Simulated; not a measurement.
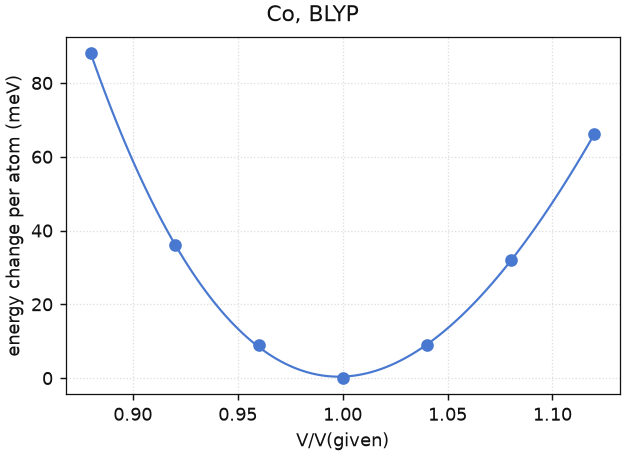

The figure shows the energy change per atom against V/V(given) for Co, space group Pm-3m (No. 221).

The given structure:
```
Co
1.0
     2.37729    0.00000    0.00000
     0.00000    2.37729    0.00000
     0.00000    0.00000    2.37729
Co
1
Cartesian
  0.0000 0.0000 0.0000
```

Method: plane-wave DFT, scalar-relativistic PAW made under PBE with cores redone for the functional, no dispersion; the given relaxed cell is scaled uniformly, energy at zero smearing counts from the unscaled cell, pressure at the given Fermi-Dirac smearing is positive in compression. Level: BLYP, spin-polarised. The state reached is ferromagnetic.

wave cutoff 420 eV; smearing width 0.05 eV; k mesh 15×15×15.

V(given) is 13.44 Å³/atom.

**How stiff is the solid, and where is its volume at rest?**

A third-order Birch–Murnaghan fit gives V0 = 13.41 Å³/atom, B0 = 125 GPa and B′ = 3.3.

Keep in mind: search for a lower magnetic state is off.

Timing: 7 timed runs behind this (BLYP equation of state) took 2.3 to 3.6 s of wall time each (median 3 s), on 2 threads of Arm Neoverse V1. The hosts were shared with other jobs. The program was a development build.
